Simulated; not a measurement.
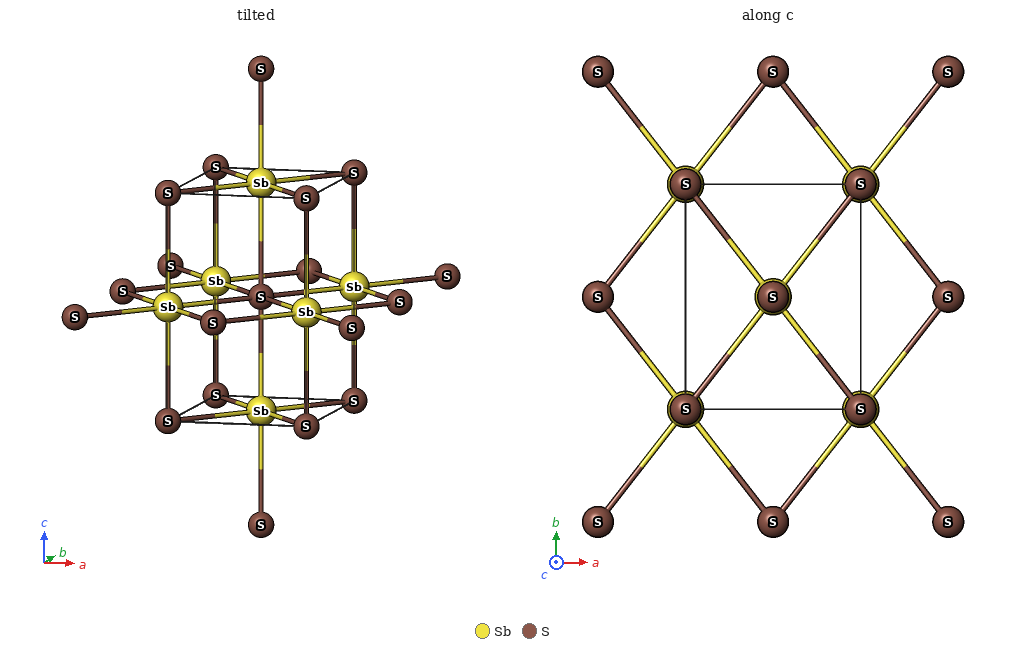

Structure drawing (ball-and-stick), viewed slightly off an axis and along the c axis. The conventional unit cell is outlined; an atom on or near a face, edge or corner is repeated at each equivalent position. Some atoms of the next cells are drawn as well. Cell: a = 3.57 Å, b = 4.58 Å, c = 5.73 Å, α = 90.00°, β = 90.00°, γ = 90.00°.

The cell started as a random cell made by a generator, so it need not be a real form of the compound. Earlier steps of the study may have refined or changed the cell and positions. The program was used for an electronic-structure calculation on it.

### What can be read from this drawing?

It has the composition SbS. Space group Immm (No. 71), lattice body-centred orthorhombic. The cell comprises 2 formula units: 2 Sb, 2 S. Sb is linked to six S in a distorted octahedral arrangement at about 2.9 Å. Around each S lie six Sb in a distorted octahedral arrangement at about 2.9 Å. The bonds build a three-dimensional framework.

Method used: unnamed code, DFT PBEsol, scalar-relativistic, plane waves, PAW. It ran with wavefunction cutoff 420 eV, k-points about 0.11 Å⁻¹ apart, Gaussian smearing of 0.1 eV, no spin polarisation.

### What is the electronic character?

No gap: in this calculation bands cross the Fermi level.

### Predict the Bader charges.

Sb +0.77 e; S -0.77 e.

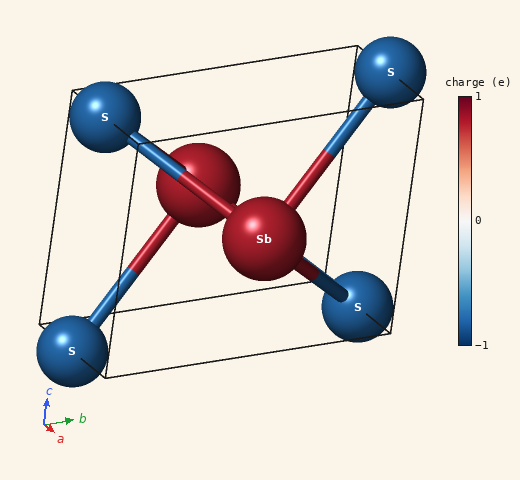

The atoms coloured by those charges. The run's cell of 2 atoms is drawn in a reduced setting, so axes and origin can differ from the first picture.

### Is this an equilibrium geometry for the method given?

No. All forces vanish to within 0.01 eV/Å. The pressure is -3.3 GPa, so the cell would contract.

Time and hardware: the PBEsol single point behind this (2 atoms in its input) took 2.5 min of wall time on one thread of AMD EPYC (Zen 3), with a peak memory of 1.3 GiB. The command was `dft run input.yaml --threads 1 --pin off --max-ram 2560MiB --backend cpu --events-out ev --progress --plain --runs-dir out`. The host was shared, so the time is rough. The program was a development build.
